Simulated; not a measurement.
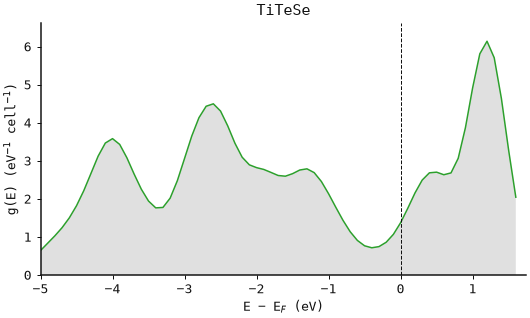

Density of states. Energies are counted from the Fermi level. The DOS curve is built from the levels of the k mesh with Gaussians 0.55 eV wide, which also blur the band edges; ripples of that width can come from the mesh.

System: a single layer of TiTeSe, 3 atoms in the cell, relaxed with r2SCAN.

PBE, built-in PAW set, no spin polarisation, no spin-orbit coupling, 12×12×1 k mesh, 420 eV cutoff, Fermi-Dirac smearing of 0.02 eV.

Question: What is the density of states at the Fermi level?

Answer: It is a metal. The density of states is about 1.4 per eV and cell at the Fermi level (mean within 0.1 eV) and changes fast nearby: within 0.3 eV it runs from 0.75 to 2.5 per eV and cell.

Spin-orbit coupling is left out, which matters for Te and Se. The bands overlap only a little at an even electron count, and semilocal functionals can close small gaps, so the real material need not be a metal. The two faces of the layer differ, so it carries a dipole whose field across the vacuum can shift the levels. The sheet was built from a prototype and needn't be a known or stable phase.

The PBE band structure behind this (3 atoms in its input) took 17 s of wall time on 4 threads of Intel Xeon at 2.5 GHz (Skylake/Cascade Lake), with a peak memory of 0.74 GiB. Command: `dft run input.yaml --threads 4 --pin off --max-ram 5529MiB --backend cpu --events-out ev --progress --plain --runs-dir out`. The host was shared, so the time is rough. The program was a development build.
